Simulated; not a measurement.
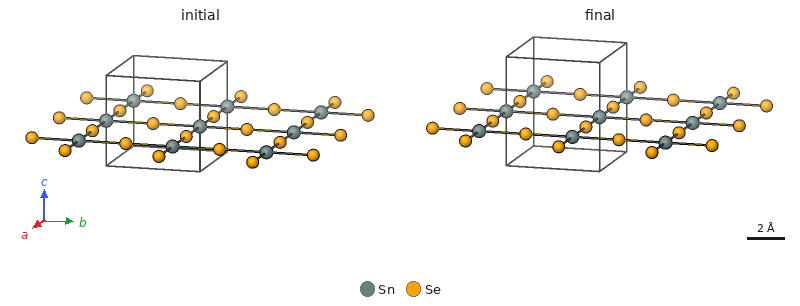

The structure of a crystal of SnSe2 (a generated structure, set up in P4/mmm) before (left) and after (right) a relaxation, at one scale.

Style: ball-and-stick. Shown: the cell of the calculation, repeated 2 × 2 × 1 with one cell outlined, slightly off an axis.

Computed with an electronic-structure code, DFT PBE, scalar-relativistic, plane waves, PAW. Set-up: plane-wave cutoff 420 eV; k-point mesh 10 × 10 × 10; occupations gaussian; smearing width 0.1 eV; no spin polarisation; cell and atoms relaxed; force threshold 0.01 eV/Å; at most 80 steps.

Q: What changed between the two?

A: After 8 accepted moves (10 points after the start) the energy has fallen by 7.9 meV per atom. All forces vanish by symmetry, so only the cell relaxes. Pressure: −0.41 GPa at the start and 0.01 GPa at the end. The SCF was repeated twice at an unchanged geometry on a basis and grid sized afresh for the cell, which shifted the energy by 0.9 meV per atom at most. No atom moves by more than 0.005 Å relative to the cell. The volume changes by +18.9 %, with a = b 5.303 → 5.267 Å (−0.7 %), c 5.019 → 6.048 Å (+20.5 %). Among the contacts that change: Se–Sn 2.651 → 2.634 Å. The space group stays P4/mmm (No. 123). Cost: 5.8 min on 1 thread of Arm Neoverse V2, with other jobs on the host, peak memory 0.71 GiB.

Limits of the set-up: without a dispersion correction the spacing of layers or molecules that only dispersion holds together is unreliable.
